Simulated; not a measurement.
System: Al12H2N (slab).

The calculation's input:

```
crystal:
  lattice:
    - [5.727565, 0.0, 0.0]
    - [2.863782, 4.960217, 0.0]
    - [0.0, 0.0, 17.676537]
  atoms:
    - { symbol: Al, position: [0.1666667, 0.1666667, 0.0565722] }
    - { symbol: Al, position: [0.6666667, 0.1666667, 0.0565722] }
    - { symbol: Al, position: [0.1666667, 0.6666667, 0.0565722] }
    - { symbol: Al, position: [0.6666667, 0.6666667, 0.0565722] }
    - { symbol: Al, position: [-0.1666667, 0.3333333, 0.1888531] }
    - { symbol: Al, position: [0.3333333, 0.3333333, 0.1888531] }
    - { symbol: Al, position: [-0.1666667, 0.8333333, 0.1888531] }
    - { symbol: Al, position: [0.3333333, 0.8333333, 0.1888531] }
    - { symbol: Al, position: [0.0, 0.0, 0.321134] }
    - { symbol: Al, position: [0.5, 0.0, 0.321134] }
    - { symbol: Al, position: [0.0, 0.5, 0.321134] }
    - { symbol: Al, position: [0.5, 0.5, 0.321134] }
    - { symbol: "N", position: [0.1357221, 0.6672505, 0.3935464] }
    - { symbol: H, position: [0.0318629, 0.6123196, 0.4274897] }
    - { symbol: H, position: [0.2395813, 0.7221814, 0.4274897] }
basis:
  ecutwfc: 420.0
kpoints:
  mp_grid: { grid: [4, 4, 1] }
hamiltonian:
  xc: pbe
  dispersion: d3bj
scf:
  occupations: { method: gaussian, width: 0.15 }
  lower_state_search: "off"
relax:
  f_tol: 0.03
  max_steps: 60
  adjacent_minimum: "off"
  constraints: [{ sites: [0, 1, 2, 3] }]
output:
  write_density: true
  write_potential: true
  elf: true
  volumetric_format: npy
```

Command:

```sh
dft run input.yaml --threads 1 --pin off --max-ram 3072MiB --backend cpu --events-out ev --progress --plain --runs-dir out
```

The fields are those of the relaxed geometry.

Computed without spin polarisation.

Method: DFT PBE-D3(BJ), scalar-relativistic, plane waves, PAW.

What can the converged valence pseudo-density and electron localisation function tell about the bonding?

Al–N (2.01 Å): ρ is about 0.56 e/Å³ halfway; the ELF peaks at about 0.90 in the valence shell of N, 0.8 Å from its nucleus, and is about 0.90 at the midpoint.

Does the calculation give a band gap?

It has no gap at the Fermi level in this calculation.

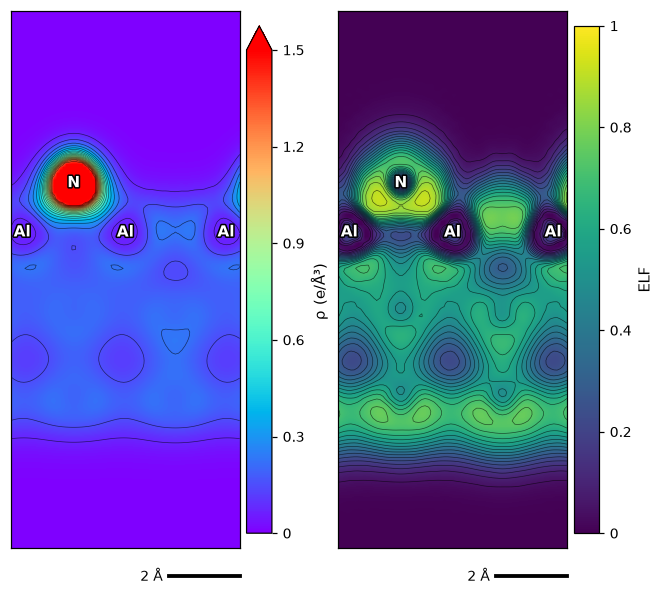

Computed valence pseudo-density and electron localisation function on the (100) plane of the calculation cell, a cut from vacuum to vacuum, in this order. Atoms just off the plane (Al, 0.8 Å away) can leave unmarked features too.

In a PAW calculation such maps are meaningful between the atoms, not at the nuclei.

Run time: the PBE-D3(BJ) relaxation behind this (15 atoms in its input) needed 2.1 min of wall time on one thread of Arm Neoverse V2, with a peak memory of 0.58 GiB. The host was shared, and the program was a development build.
